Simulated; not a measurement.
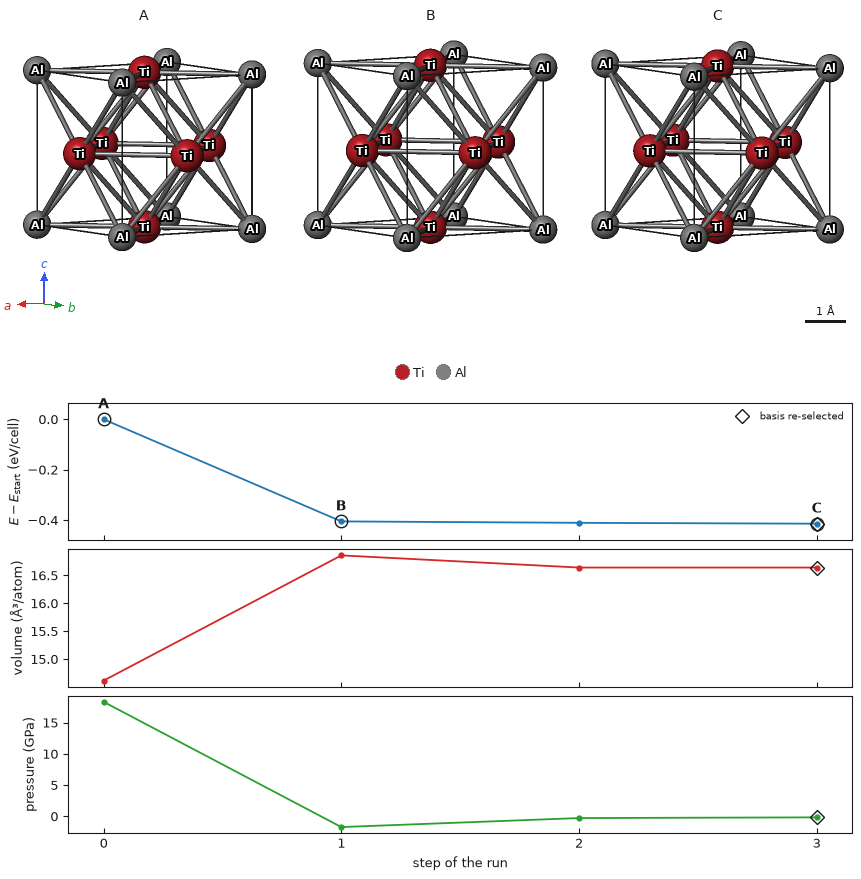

Frames of a relaxation of crystalline Ti$_{3}$Al (a generated structure, set up in Pm-3m) (coarse preliminary run), marked on the history of the run. A ball-and-stick model of the cell of the calculation, seen from a free direction.

Theory: DFT PBE, scalar-relativistic, plane waves, PAW. (plane-wave cutoff 420 eV; k-point mesh 4 × 4 × 4; occupations gaussian; smearing width 0.1 eV; no spin polarisation; cell and atoms relaxed; force threshold 0.04 eV/Å; at most 70 steps)

Q: What happens along the run?

A: No atom moves by more than 0.005 Å relative to the cell. The volume changes by +13.9 %, with a = b = c 3.881 → 4.053 Å (+4.4 %). Near-neighbour distances that change, for instance: Ti–Ti 2.744 → 2.866 Å, Al–Ti 2.744 → 2.866 Å. The space group stays Pm-3m (No. 221). The energy falls by 0.414 eV per cell of the calculation in 2 accepted moves (3 points after the start). All forces vanish by symmetry, so only the cell relaxes. Pressure: 18.34 GPa at the start and −0.16 GPa at the end. At 1 point the geometry stayed and the basis and grid were re-selected for the new cell (energy shift of 3.4 meV per cell of the calculation at most each time). Energy changes below include the shifts from bases selected anew. From step 0 to 1: volume +15.3 %, energy −0.405 eV per cell of the calculation. From step 1 to 3: volume −1.3 %, energy −9.0 meV per cell of the calculation.

```json
{"step": "0", "E − E(0), meV/atom": "0.00", "pressure, GPa": "18.34", "volume, Å³/atom": "14.616", "note": ""}
{"step": "1", "E − E(0), meV/atom": "-101.15", "pressure, GPa": "-1.71", "volume, Å³/atom": "16.860", "note": ""}
{"step": "2", "E − E(0), meV/atom": "-102.55", "pressure, GPa": "-0.27", "volume, Å³/atom": "16.642", "note": ""}
{"step": "3", "E − E(0), meV/atom": "-103.40", "pressure, GPa": "-0.16", "volume, Å³/atom": "16.642", "note": "same geometry, new basis"}
```

Limits of the set-up: the k-point mesh may be coarse for a cell with partly filled bands.

Cost: the PBE cell relaxation behind this (4 atoms in its input) took 2.5 s (wall time) on one thread of Intel Xeon Platinum 8559C (Emerald Rapids), with a peak memory of 0.39 GiB. The command was `dft run input.yaml --threads 1 --pin off --max-ram 2560MiB --backend cpu --events-out ev --progress --plain --runs-dir out`. The host was shared, so the time is rough. The program was a development build.
